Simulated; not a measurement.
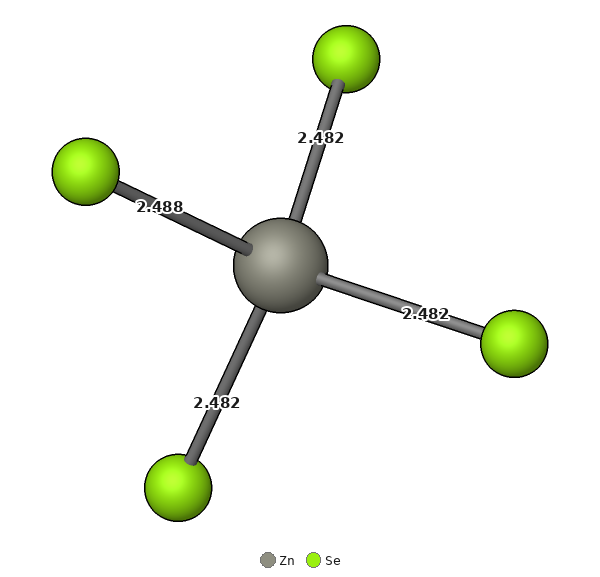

The surroundings of site Zn1 (at 0.333, 0.667, 0.001) in ZnSe in space group P6_3mc, with bond lengths in Å.

The cell is taken from the end point of a relaxation with the program, DFT, PBE, PAW with the program's default frozen-core files, scalar-relativistic; the starting structure was generated, so it need not be a known form of this composition.

```
CELL_PARAMETERS angstrom
4.04748 0.00000 0.00000
-2.02374 3.50522 0.00000
0.00000 0.00000 6.64645
ATOMIC_POSITIONS crystal
Zn 0.33333 0.66667 0.00085
Zn 0.66667 0.33333 0.50085
Se 0.33333 0.66667 0.37515
Se 0.66667 0.33333 0.87515
```

Bond valence s = exp((R0 − d)/b), R0 fitted to published crystal structures with b = 0.37 Å; R0 in Å: Zn2+–Se 2.221.

Question: Calculate the bond-valence sum of Zn1 from the bonds drawn.

Answer: 3 × 0.494 + 1 × 0.486 = 1.97 v.u., against a formal valence of 2: a close match.

Question: And over the whole structure?

Answer:
| site | x, y, z | formal valence | bond-valence sum | difference |
| --- | --- | --- | --- | --- |
| Zn1 | 0.333, 0.667, 0.001 | +2 | 1.98 | -0.02 |
| Se1 | 0.333, 0.667, 0.375 | −2 | 1.98 | -0.02 |

These sums include all anions within 5 Å. The global instability index (root mean square of the differences over all atoms) is 0.02 v.u.: little strain. Cells relaxed with PBE tend to have slightly long bonds, which would lower such sums; a cell held at other lengths needn't follow.

The run behind this (4 atoms in its input) took 73 s on one thread of Arm Neoverse V1. Launch command: `dft run input.yaml --threads 1 --pin off --max-ram 3072MiB --backend cpu --events-out ev --progress --plain --runs-dir out`. The host was shared, so the time is rough. The program was a development build.
